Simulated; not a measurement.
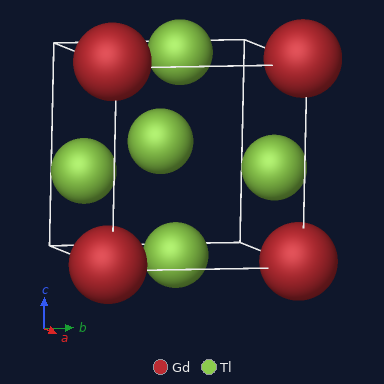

Spheres-only drawing of the structure, looking slightly off an axis. One simulation cell is framed, with atoms on its boundary repeated.

```xyz
4
Lattice="4.6890 0.0411 0.1600 0.0411 4.7697 -0.0567 0.1600 -0.0567 4.9339" Properties=species:S:1:pos:R:3 pbc="T T T"
Gd    4.3516    0.0454    0.2534
Tl    0.5667    2.5428    2.5441
Tl    2.6497    4.7301    2.1820
Tl    2.1231    2.4722    0.0487
```

Theory: DFT, PAW plane waves, PBE. Numerical settings: a basis cut at 420 eV, a 4×4×4 mesh of k-points, Fermi-Dirac smearing of 0.1 eV, collinear spins. The state is ferromagnetic.

Question: What are the atomic charges by Bader's partition?

Answer: Gd +1.28 e; Tl -0.51 to -0.36 e.

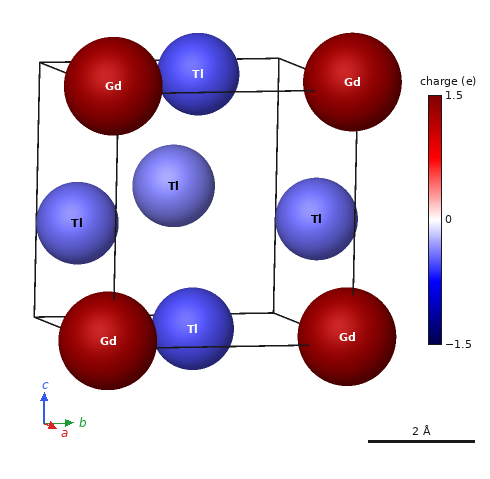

The atoms coloured by those charges.

Shown is a known structure type with the cell strained and the atoms shaken on purpose, as it stood before any relaxation. A calculation with the program used it as input.

At this level of theory the cell isn't at rest (compressed, at 6 GPa and force components up to 2.7 eV/Å), so its distances can differ from those at equilibrium, the more so the softer the solid, and its magnetic state may change on relaxation.

The run behind this (4 atoms in its input) needed 2.7 min of wall time on one thread (processor not recorded). Launch command: `dft run input.yaml --threads 1 --pin off --max-ram 2560MiB --backend cpu --events-out ev --progress --plain --runs-dir out`. The program was a development build.
